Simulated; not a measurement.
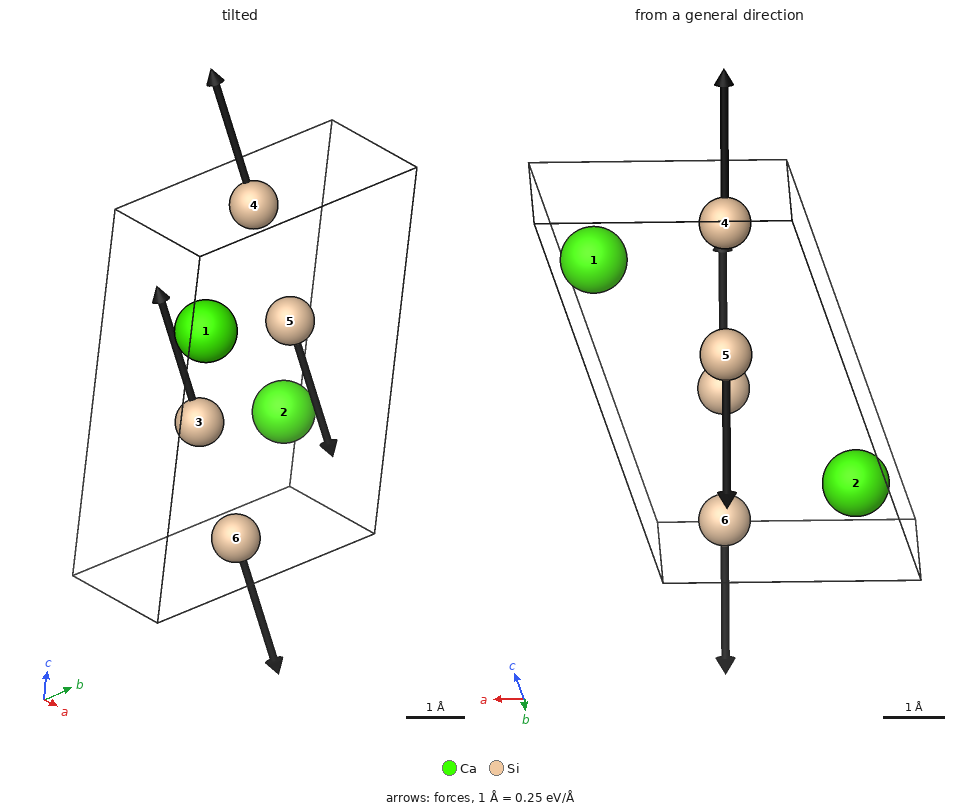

This spheres-only model is shown slightly off an axis and from a general direction. The simulation cell is drawn as a box. The arrows are the computed forces on the atoms.

System: CaSi₂. Run with an electronic-structure code, DFT, PAW plane waves, PBEsol and these settings: plane waves up to 420 eV, Brillouin-zone sampling on a 6×6×6 mesh, Methfessel-Paxton smearing of 0.02 eV, no spin polarisation.

> Are the atoms in equilibrium?

No. The atoms still feel forces of up to about 0.56 eV/Å, far above a usual threshold of 0.01 to 0.03 eV/Å.

> Which atom feels the largest force?

All Si atoms, about 0.56 eV/Å.

Origin: a generated cell, made by putting these elements into a known structure type (the compound may or may not exist in this form); unrelaxed. A calculation with the program used it as input.

Timing: the run behind this (6 atoms in its input) took 88 s on one thread (processor not recorded). The program was a development build.
